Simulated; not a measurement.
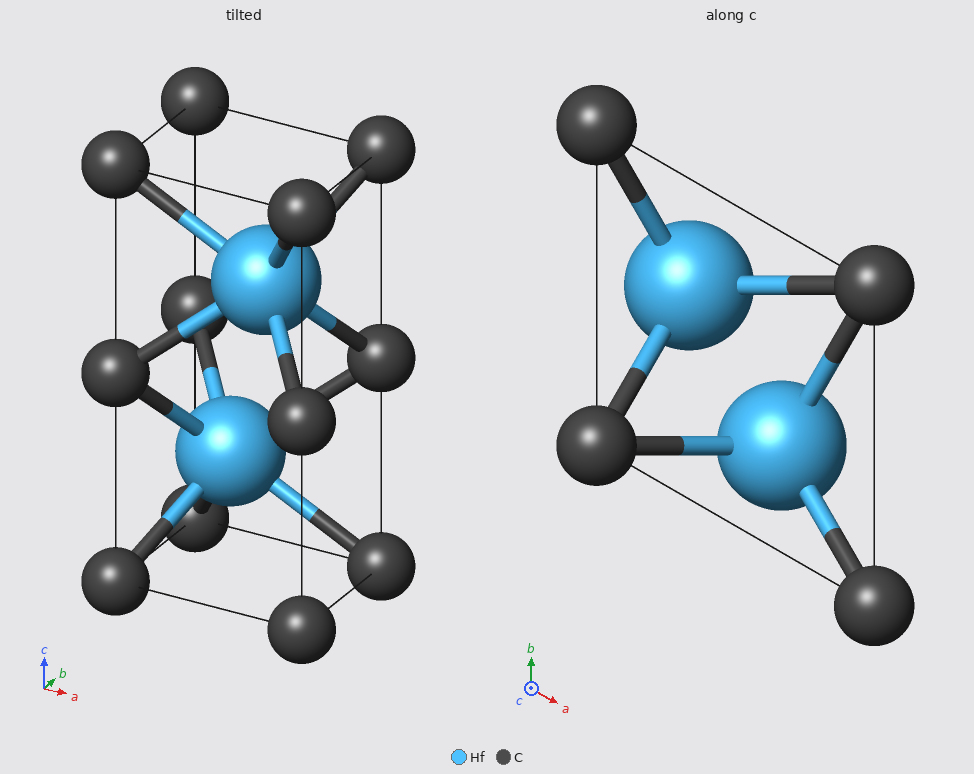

Drawn in the ball-and-stick manner and seen slightly off an axis and along the c axis. Thin lines show the conventional unit cell, with boundary atoms drawn in all their periodic places. Cell: a = 3.33 Å, b = 3.33 Å, c = 5.24 Å, α = 90.00°, β = 90.00°, γ = 120.00°.

The structure was taken from a structure type filled with these elements by a generator (whether the compound takes this form wasn't checked). Earlier steps of the study may have refined or changed the cell and positions. A calculation with the program used it as input.

Summary of the structure:

The material is HfC. It is primitive hexagonal, space group P6_3/mmc (No. 194). It adopts the structure known as anti-NiAs type. Cell content 2 Hf, 2 C; Z = 2. Hf is coordinated by six C in a distorted trigonal prismatic arrangement at about 2.3 Å. Around each C lie six Hf in an octahedral arrangement at about 2.3 Å. Some metal-metal contacts may not be counted. The bonds build a three-dimensional framework.

Method: DFT PBE, scalar-relativistic, plane waves, PAW; plane waves to 420 eV, the zone sampled with 18×18×10 points, Gaussian smearing of 0.1 eV, no spin polarisation.

Is the electronic structure metallic or gapped?

No gap: in this calculation bands cross the Fermi level.

What net charge does each kind of atom have (Bader)?

Hf +1.86 e; C -1.86 e.

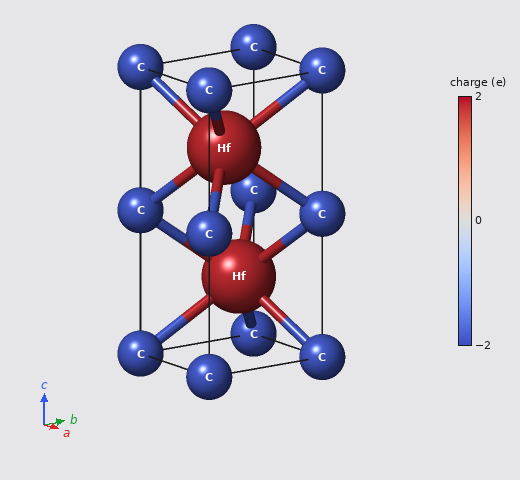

The atoms coloured by those charges. The run's cell of 4 atoms is drawn.

Is this an equilibrium geometry for the method given?

Yes. All forces vanish to within 0.01 eV/Å. The pressure is 0.0 GPa, close to zero.

Cost: the PBE single point behind this (4 atoms in its input) took 80 s on one thread of Arm Neoverse V1, with a peak memory of 0.69 GiB. The command was `dft run input.yaml --threads 1 --pin off --max-ram 2560MiB --backend cpu --events-out ev --progress --plain --runs-dir out`. The host was shared, and the program was a development build.
